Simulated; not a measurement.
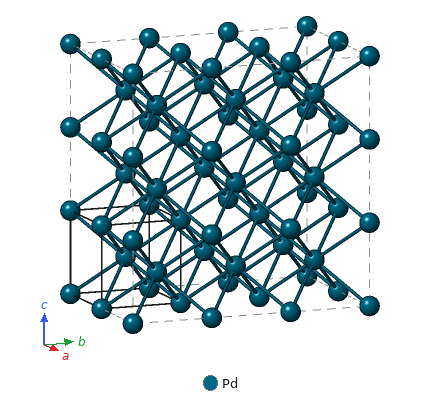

The structure; the drawing may span several cells.

Structure (in its standard cell), coordinates from a relaxation with DFT, revPBE, plane waves (420 eV) with PAW, scalar-relativistic; the starting structure was generated, so it need not be a known form of this composition:

```cif
data_structure
_symmetry_space_group_name_H-M 'Im-3m'
_symmetry_Int_Tables_number 229
_cell_length_a 3.1588
_cell_length_b 3.1588
_cell_length_c 3.1588
_cell_angle_alpha 90.000
_cell_angle_beta 90.000
_cell_angle_gamma 90.000
_cell_volume 31.52
loop_
_atom_site_label
_atom_site_type_symbol
_atom_site_symmetry_multiplicity
_atom_site_Wyckoff_symbol
_atom_site_fract_x
_atom_site_fract_y
_atom_site_fract_z
_atom_site_occupancy
Pd1 Pd 2 a 0.00000 0.00000 0.00000 1
```

What does the kinematic electron diffraction pattern along [111] look like at 80 kV (B = 1 Å²)?

Answer. The spots form a hexagonal net with both shortest vectors at d = 2.23 Å, 60.0° apart. They are -1 1 0 and -1 0 1. The pattern has symmetry 6mm. No reflection of this zone is absent.

Strongest reflections with d > 0.80 Å, one of each family (|F|² from tabulated Gaussian fits of the electron scattering factors, times a small damping for the curvature of the Ewald sphere):

| hkl | d (Å) | I (strongest = 100) |
| --- | --- | --- |
| 1 0 -1 | 2.234 | 100 |
| 2 -1 -1 | 1.290 | 30 |
| 2 0 -2 | 1.117 | 19 |
| 3 -1 -2 | 0.844 | 6 |

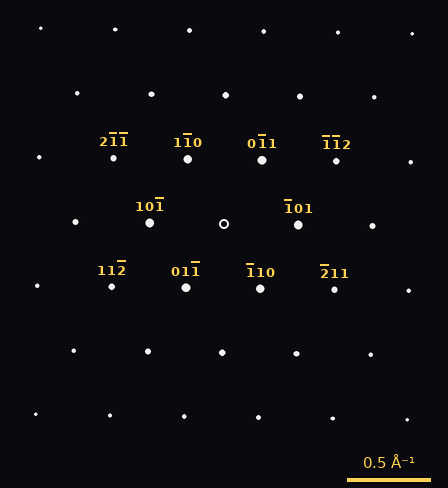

Calculated pattern, seen from the source side with [111] pointing towards the source.

Timing: the revPBE relaxation behind this (2 atoms in its input) took 9.3 s (wall time) on 2 threads of Arm Neoverse V1. The host was shared, and the program was a development build.
